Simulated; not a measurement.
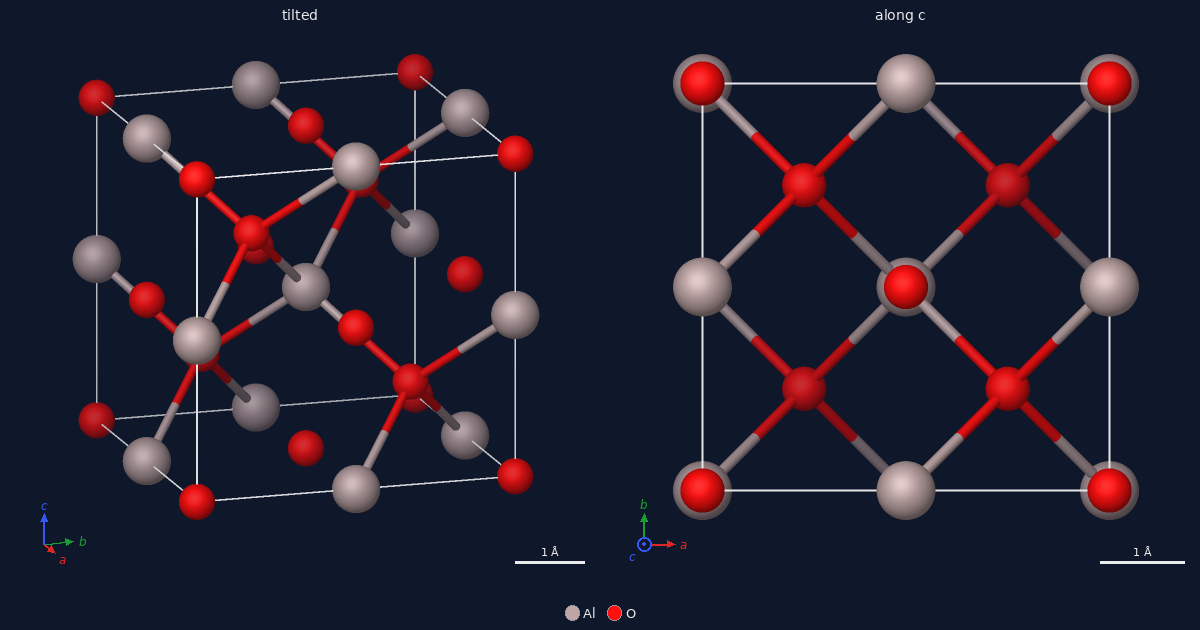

This ball-and-stick model is shown slightly off an axis and along the c axis. Thin lines show the conventional unit cell, with boundary atoms drawn in all their periodic places. Cell: a = 4.89 Å, b = 4.89 Å, c = 4.89 Å, α = 90.00°, β = 90.00°, γ = 90.00°.

Provenance: a random cell made by a generator, so it need not be a real form of the compound. Earlier steps of the study may have refined or changed the cell and positions. It was run through an electronic-structure code as a DFT input.

Q: Describe the arrangement of the atoms.

A: The compound is AlO2. Symmetry: F-43m (No. 216), face-centred cubic lattice. Cell content: 4 Al, 8 O, that is 4 formula units. The coordination, counted out to bonding distance, is Al 4 and O 0 to 4 (mean 2.0).

Calculation details: DFT PBE, scalar-relativistic, plane waves, PAW; 420 eV cutoff, k-points about 0.14 Å⁻¹ apart, Gaussian smearing of 0.1 eV, collinear spins.

Q: Which atoms carry magnetic moments in this run, and how do they order?

A: The state reached is ferromagnetic. Sizes: O 0.4 to 0.6 μB; net moment 1.0 μB in the run's cell of 3 atoms.

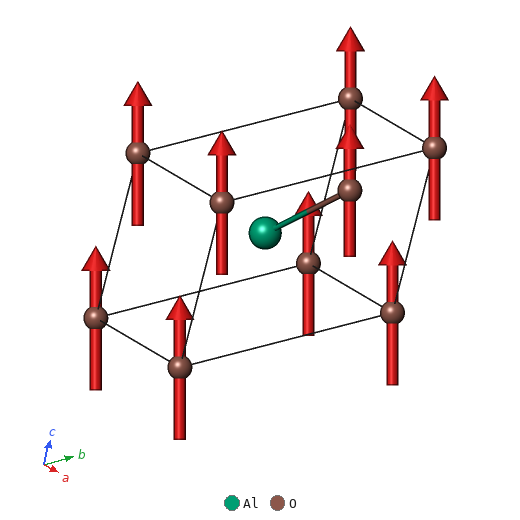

Site moments above 0.25 μB as arrows, small induced ones on non-metal atoms left out (red along the largest or up, blue against, purple across). The run's cell of 3 atoms is drawn, so axes and origin can differ from the first picture.

Q: Predict the gap.

A: No gap: in this calculation bands cross the Fermi level.

Q: State the Bader charges by element.

A: Al +2.41 e; O -1.36 to -1.05 e.

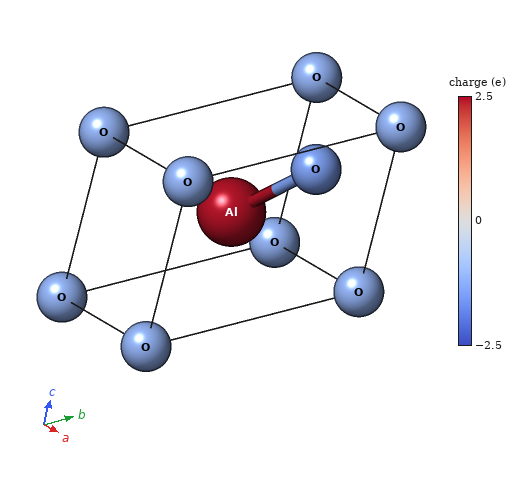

The atoms coloured by those charges. The run's cell of 3 atoms is drawn, so axes and origin can differ from the first picture.

Q: Are forces and stress small enough to call this relaxed?

A: Yes. All forces vanish to within 0.01 eV/Å. The pressure is 0.0 GPa, close to zero.

Time and hardware: the run behind this (3 atoms in its input, 3 SCF iterations) took 33 s on one thread of Intel Xeon Platinum 8375C (Ice Lake), with a peak memory of 0.47 GiB. The command was `dft run input.yaml --threads 1 --pin off --max-ram 2560MiB --backend cpu --events-out ev --progress --plain --runs-dir out`. The host was shared with other jobs. The program was a development build.
